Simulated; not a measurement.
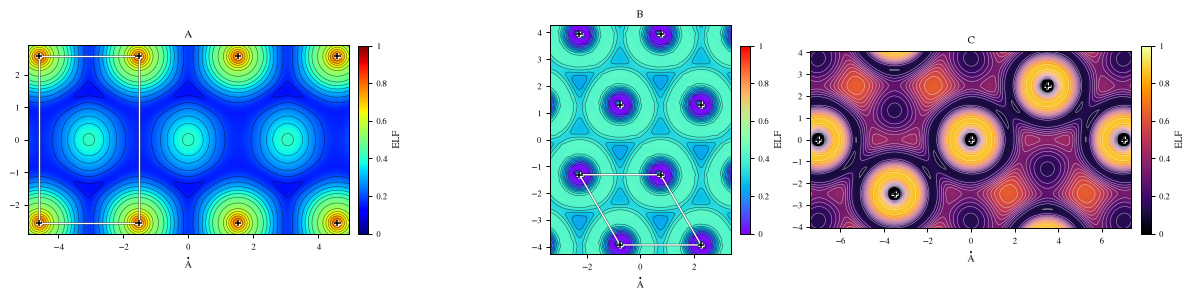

The ELF of 3 systems, each on a plane through atoms (crosses mark nuclei in the plane).

Level of theory: DFT, PBEsol, plane waves (420 eV) with PAW, scalar-relativistic.

System 1: Hg, the (100) plane of the conventional cell. Space group P6₃/mmc; set up as Hg, hcp; a generated structure, not necessarily the stable one; changed on purpose from its base cell (volume × 0.88); computed pressure about 7 GPa in this cell.

```
Hg
1.0
     3.05724    0.00000    0.00000
    -1.52862    2.64765    0.00000
     0.00000    0.00000    5.12536
Hg
2
Cartesian
  0.0000 1.7651 1.2813
  1.5286 0.8825 3.8440
```

System 2: Ge, the (001) plane of the conventional cell. Space group P6₃/mmc; set up as Ge, dhcp; a generated structure, not necessarily the stable one; changed on purpose from its base cell (volume × 1.04); computed pressure about −3 GPa in this cell.

```yaml
crystal:
  lattice:
    - [3.02723, 0.00000, 0.00000]
    - [-1.51362, 2.62166, 0.00000]
    - [0.00000, 0.00000, 9.67909]
  atoms:
    - { symbol: Ge, position: [0.00000, 0.00000, 0.00000] }
    - { symbol: Ge, position: [0.00000, 0.00000, 0.50000] }
    - { symbol: Ge, position: [0.33333, 0.66667, 0.25000] }
    - { symbol: Ge, position: [0.66667, 0.33333, 0.75000] }
```

System 3: Ba, the (110) plane of the conventional cell. Space group P6₃/mmc; set up as Ba, dhcp; a generated structure, not necessarily the stable one; changed on purpose from its base cell (volume × 0.96).

```
CELL_PARAMETERS angstrom
4.29710 0.00000 0.00000
-2.14855 3.72140 0.00000
0.00000 0.00000 14.02340
ATOMIC_POSITIONS crystal
Ba 0.00000 0.00000 0.00000
Ba 0.00000 0.00000 0.50000
Ba 0.33333 0.66667 0.25000
Ba 0.66667 0.33333 0.75000
```

Which map belongs to which system?

Panel A is system 1, Hg: the plane holds Hg. Hg–Hg (3.06 Å): the ELF is about 0.20 at the midpoint: no shared electron pair shows on this line. Panel B is system 2, Ge: the plane holds Ge. Ge–Ge (3.03 Å): the ELF is about 0.30 at the midpoint. Panel C is system 3, Ba: the plane holds Ba. Ba–Ba (4.29 Å): the ELF is about 0.15 at the midpoint: no shared electron pair shows on this line.

Timing: 3 timed runs behind this (PBEsol equation of state; inputs of 2 to 4 atoms) took 7.2 to 9.2 s of wall time each, on 2 threads of Arm Neoverse V1 (where recorded). Some hosts were shared, and the program was a development build.
